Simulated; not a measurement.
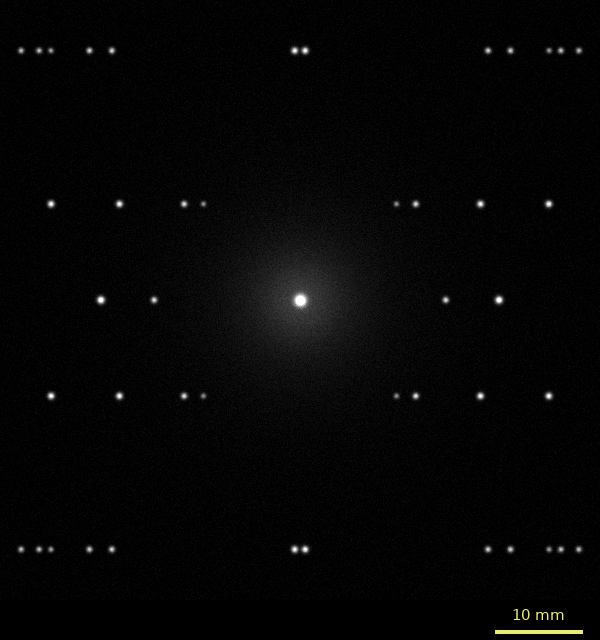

Simulated X-ray rotation photograph: Fe Kα radiation (λ = 1.9373 Å), cylindrical film of radius 30.0 mm unrolled, rotation axis vertical and normal to the beam, kinematic intensities without Lorentz or polarisation factors, the film spanning ±63° about the beam; spots down to d = 1.70 Å.

> What lattice repeat along the rotation axis do the layer lines give?

The first layer line lies 11.0 mm from the equator, so tan ν = 0.368, sin ν = 0.346 and the period is λ/sin ν = 5.61 Å. Further lines follow at 28.7 mm.

The crystal is ThAs, space group P-6m2 (No. 187), a = 4.05 Å, c = 3.87 Å (hexagonal axes). Structure: the geometry relaxed at fixed volume with DFT PBEsol, scalar-relativistic, plane waves, PAW; the starting structure was generated, so it need not be a known form of this composition.

> About which axis was it rotated?

About [101] (or an equivalent direction), whose length in the conventional cell is 5.606 Å.

A run of the PBEsol fixed-volume relaxation behind this (2 atoms in its input) needed 9.2 s of wall time on 4 threads of Arm Neoverse V1. The host was shared, and the program was a development build.
